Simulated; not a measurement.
## Cu: a changed input and its effect

System: Cu (2 atoms in the cell).
Method of the first run: DFT, PBE, plane waves, PAW, no spin polarisation.

The structure is a generated one, with these elements put on the sites of a known structure type; it need not be a known phase. Text and figures count atoms from 1; the logs count them from 0 in places.

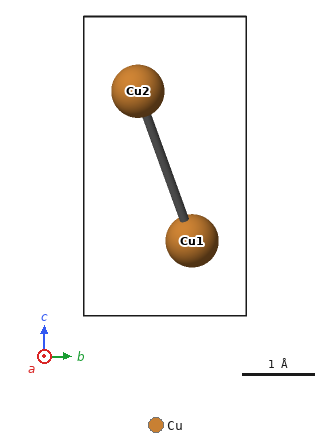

The structure as given in the input (ball-and-stick view of the cell of the calculation, along the a axis; atoms are numbered from 1 in the order of the input).

**Input, the first run**
```yaml
crystal:
  lattice:
    - [2.616873, 0.0, 0.0]
    - [-1.308437, 2.266282, 0.0]
    - [0.0, 0.0, 4.169643]
  atoms:
    - { symbol: Cu, position: [0.33333, 0.66667, 0.25] }
    - { symbol: Cu, position: [0.66666, 0.33333, 0.75] }
  symmetry: { tolerance: 0.0003 }
kpoints:
  mp_grid: { grid: [8, 8, 4], shift: [0, 0, 0] }
magnetization:
  spin_polarized: false
scf:
  occupations: { method: tetrahedron_uncorrected }
  eigensolver: { kind: davidson }
hamiltonian:
  pseudopotentials: { kind: paw }
  xc: pbe
basis:
  ecutwfc: 420
output:
  forces: true
  stress: true
  eigenvalues: true
```

Launched with:
```bash
dft run input.yaml --threads 1 --pin off --max-ram 2560MiB --backend cpu --events-out ev --progress --plain --runs-dir out
```

Hardware: 1 thread of an x86-64 CPU, shared host.

**Output, shortened to warnings, some set-up lines, iterations and results (the first run)**
```
Warning: the atoms were moved onto the symmetric positions of the space group found under crystal.symmetry.tolerance 3.0e-4 (fractional; no operation is sought that the atoms, as they stand in a round, miss by more than twice it, and no atom is moved by as much as it), and the run uses the moved positions. Before a round's move an operation carried an atom to 1.31e-5 Å from where it should land, …
Basis set: ecut = 420 eV, 487 PW (Γ), exchange–correlation on 36×36×60 points (8 copies of the dense FFT grid, shifted against one another)
Symmetry: 24 space group operations
k-points: 30 of 256
Initial density: superposition of atomic densities (neutral atoms: chi_scale 0, normalization atom), corrected by the library's trained network
[...]
SCF iter   1: F=—  HF=-13250.084502 eV  |F-HF|=—  |Δ(HF+E_count)|=         —  Δρ=6.80e-3  dr2=6.77e-3  ethr=1.77e-3  ⟨swp⟩=8.7  Hψ=3159  notcnv=1
SCF iter   2: F=—  HF=-13250.084288 eV  |F-HF|=—  |Δ(HF+E_count)|=   2.14e-4  Δρ=2.65e-3  dr2=6.01e-4  ethr=1.62e-6  ⟨swp⟩=2.1  Hψ=3547  notcnv=0  defer=1
SCF iter   3: F=—  HF=-13250.083753 eV  |F-HF|=—  |Δ(HF+E_count)|=   5.35e-4  Δρ=1.12e-3  dr2=2.14e-4  ethr=1.58e-6  ⟨swp⟩=3.2  Hψ=2021  notcnv=0
SCF iter   4: F=—  HF=-13250.083725 eV  |F-HF|=—  |Δ(HF+E_count)|=   2.82e-5  Δρ=2.29e-4  dr2=3.73e-6  ethr=5.64e-7  ⟨swp⟩=2.1  Hψ=1533  notcnv=0
SCF iter   5: F=—  HF=-13250.083724 eV  |F-HF|=—  |Δ(HF+E_count)|=   8.09e-7  Δρ=9.23e-5  dr2=7.10e-7  ethr=9.82e-9  ⟨swp⟩=3.7  Hψ=2060  notcnv=0
SCF iter   6: F=-13250.083724 eV  HF=-13250.083724 eV  |F-HF|=6.11e-9  |Δ(HF+E_count)|=   1.96e-8  Δρ=1.17e-5  dr2=2.08e-8  ethr=1.87e-9  ⟨swp⟩=3.0  Hψ=1984  notcnv=0
SCF 1 converged in 6 iterations: F = -13250.083724 eV  dr2 = 2.08e-8
  Residual-converged pass: ⟨swp⟩=3.1  Hψ=1933  notcnv=0  max |occ|·‖R‖ = 6.3e-6 eV (tolerance 6.7e-6 eV)  dr2=1.97e-8  dr2_onsite=5.14e-9  max |Δocc| = 3.3e-12
SCF converged after 6 iterations
Free energy (F): -13250.083724 eV
Harris-Foulkes:  -13250.083724 eV  (|F-HF|=6.11e-9)
Internal energy: -13250.077591 eV  (E = F + TS)
E sigma→0 (E₀):  -13250.083724 eV
Entropy (-TS):   -0.006133 eV (-3.066 meV/atom)
Fermi energy:    15.831112 eV
--- Per-component energies (eV) ---
  E_band       = -752.262535
  E_kinetic    = 598.518254
  E_local      = -8267.276672  (includes V_loc(G=0)·N_el)
  E_nonlocal   = 779.554116
  E_hartree    = 3635.375786
  E_xc         = -178.429240
  E_vxc        = -230.207099  (∫ρ·V_xc dr)
  E_paw        = -3325.713016  (= ΣΔE_a)
  E_vpaw       = -903.619133  (= ΣTr[D̂ρ^β])
  E_aug_tail   = 0.000533  (compensation charges beyond the density's cutoff)
  E_ewald      = -6492.107352
  E_smearing   = -0.006133  (= −TS)
  E_closure    = -0.000000  (closes the sum)
  Σ components = -13250.083724   (vs F -13250.083724, Δ=0.00e0)
--- Forces (eV/Å), atoms counted from 1 ---
  atom   1  Cu    -0.00000000    -0.00000000     0.00000000
  atom   2  Cu     0.00000000     0.00000000     0.00000000
  max |Σ_I F_I| component: 1.39e-17 eV/Å
--- Stress (GPa, compression-positive) ---
       -4.441855      -0.000000       0.000000
       -0.000000      -4.441855       0.000000
        0.000000       0.000000      -1.222552
  P = ⅓ Tr σ = -3.3688 GPa (-33.688 kbar)
```

The input of the second run differs as follows (lines with − go, lines with + come):
```diff
-  mp_grid: { grid: [8, 8, 4], shift: [0, 0, 0] }
+  mp_grid: { grid: [8, 8, 4], shift: [0.5, 0.5, 0.5] }
-  occupations: { method: tetrahedron_uncorrected }
-  eigensolver: { kind: davidson }
+  occupations: { method: fermi_dirac }
```

What does this change do to the results?

The energy of the second run (smearing taken to zero) is 122.5 meV per atom lower, the joint effect of these numerical settings. The pressure goes from −3.37 to −4.13 GPa. The largest force goes from 0.000 to 0.023 eV/Å. The number of SCF iterations is the same. The irreducible k-points go from 30 to 40.

**Output, shortened to warnings, some set-up lines, iterations and results (the second run)**
```
Warning: the atoms were moved onto the symmetric positions of the space group found under crystal.symmetry.tolerance 3.0e-4 (fractional; no operation is sought that the atoms, as they stand in a round, miss by more than twice it, and no atom is moved by as much as it), and the run uses the moved positions. Before a round's move an operation carried an atom to 1.31e-5 Å from where it should land, …
Warning: crystal.symmetry: narrowed to the stabiliser of the k-point mesh — unitary ops 24 → 8; excluded 16 operations that carry a point of the 8×8×4 mesh (shift [0.5, 0.5, 0.5]) off the mesh (the run samples exactly the mesh kpoints.mp_grid names, as under crystal.symmetry.detect: false, and its converged state has the mesh's symmetry, not the crystal's; ε∞, the Born charges and the force …
Basis set: ecut = 420 eV, 487 PW (Γ), exchange–correlation on 36×36×60 points (8 copies of the dense FFT grid, shifted against one another)
Symmetry: 8 space group operations
k-points: 40 of 256
Initial density: superposition of atomic densities (neutral atoms: chi_scale 0, normalization atom), corrected by the library's trained network
[...]
SCF iter   1: F=—  HF=-13250.337596 eV  |F-HF|=—  |Δ(HF+E_count)|=         —  Δρ=1.48e-3  dr2=1.72e-4  ethr=1.77e-3  ⟨swp⟩=4.6  Hψ=3353  notcnv=0
SCF iter   2: F=—  HF=-13250.337911 eV  |F-HF|=—  |Δ(HF+E_count)|=   3.15e-4  Δρ=9.37e-4  dr2=9.04e-5  ethr=4.53e-7  ⟨swp⟩=2.9  Hψ=2213  notcnv=0
SCF iter   3: F=—  HF=-13250.337962 eV  |F-HF|=—  |Δ(HF+E_count)|=   5.18e-5  Δρ=4.14e-4  dr2=2.04e-5  ethr=2.38e-7  ⟨swp⟩=2.0  Hψ=1363  notcnv=0
SCF iter   4: F=—  HF=-13250.337958 eV  |F-HF|=—  |Δ(HF+E_count)|=   4.14e-6  Δρ=4.27e-5  dr2=2.20e-7  ethr=5.38e-8  ⟨swp⟩=2.0  Hψ=1335  notcnv=0
SCF iter   5: F=-13250.337958 eV  HF=-13250.337958 eV  |F-HF|=6.40e-9  |Δ(HF+E_count)|=   9.99e-8  Δρ=1.07e-5  dr2=1.00e-8  ethr=5.79e-10  ⟨swp⟩=2.8  Hψ=1512  notcnv=0
SCF iter   6: F=-13250.337958 eV  HF=-13250.337958 eV  |F-HF|=8.55e-11  |Δ(HF+E_count)|=   7.91e-9  Δρ=9.21e-7  dr2=6.87e-11  ethr=2.63e-11  ⟨swp⟩=2.5  Hψ=2943  notcnv=0
SCF 1 converged in 6 iterations: F = -13250.337958 eV  dr2 = 6.87e-11
SCF converged after 6 iterations
Free energy (F): -13250.337958 eV
Harris-Foulkes:  -13250.337958 eV  (|F-HF|=8.55e-11)
Internal energy: -13250.319450 eV  (E = F + TS)
E sigma→0 (E₀):  -13250.328704 eV
Entropy (-TS):   -0.018509 eV (-9.254 meV/atom)
Fermi energy:    15.808764 eV
--- Per-component energies (eV) ---
  E_band       = -750.425845
  E_kinetic    = 598.833614
  E_local      = -8271.118785  (includes V_loc(G=0)·N_el)
  E_nonlocal   = 780.877760
  E_hartree    = 3638.589756
  E_xc         = -178.364349
  E_vxc        = -230.119819  (∫ρ·V_xc dr)
  E_paw        = -3327.030628  (= ΣΔE_a)
  E_vpaw       = -906.079218  (= ΣTr[D̂ρ^β])
  E_aug_tail   = 0.000534  (compensation charges beyond the density's cutoff)
  E_ewald      = -6492.107352
  E_smearing   = -0.018509  (= −TS)
  E_closure    = -0.000000  (closes the sum)
  Σ components = -13250.337958   (vs F -13250.337958, Δ=0.00e0)
--- Forces (eV/Å), atoms counted from 1 ---
  atom   1  Cu     0.01991084    -0.01149553     0.00000000
  atom   2  Cu    -0.01991084     0.01149553     0.00000000
  max |Σ_I F_I| component: 0.00e0 eV/Å
--- Stress (GPa, compression-positive) ---
       -6.342438       0.998585       0.000000
        0.998585      -5.189371       0.000000
        0.000000       0.000000      -0.856249
  P = ⅓ Tr σ = -4.1294 GPa (-41.294 kbar)
```

**The two runs side by side**

```tsv
quantity	the first run	the second run
outcome	converged	converged
free energy per atom (eV)	−6625.0419	−6625.1690
energy per atom, smearing taken to zero (eV)	−6625.0419	−6625.1644
pressure (GPa)	−3.37	−4.13
largest force (eV/Å)	0.000	0.023
SCF iterations	6	6
irreducible k-points	30	40
plane waves at Γ	487	487
wall time (shared host)	0.86 s	0.87 s
```

For the first run: Warnings: the structure was made exactly symmetric. For the second run: Warnings: the structure was made exactly symmetric; the k-point mesh lowers the symmetry that the run can use.
